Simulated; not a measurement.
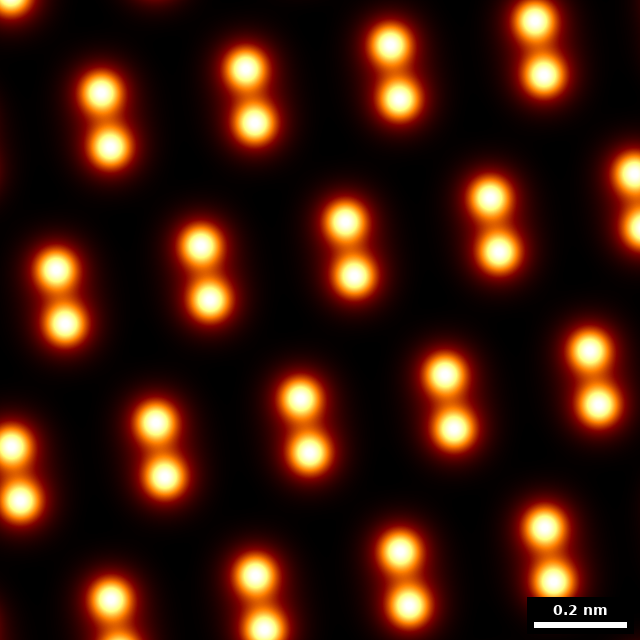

iDPC-like image of I (P6_3/mmc, No. 194) along [101]. Simulated as the projected potential of neutral atoms (B = 0.5 Å²) blurred by a 0.50 Å probe, the thin-sample limit of integrated differential phase contrast. Model: the geometry relaxed with the program, DFT r2SCAN, scalar-relativistic, plane waves, PAW; the starting structure was generated, so it need not be a known form of this composition.

**Interpret the image.**

The columns repeat on a centred rectangular net of 3.21 × 7.31 Å (plane group c2mm). All columns are alike (I). The shortest distance between visible columns is 1.22 Å in projection. Along the beam the structure repeats every 6.49 Å (by the cell; the image doesn't show it).

Run time: the r2SCAN cell relaxation behind this (2 atoms in its input) took 2.3 min of wall time on one thread (processor not recorded). The program was a development build.
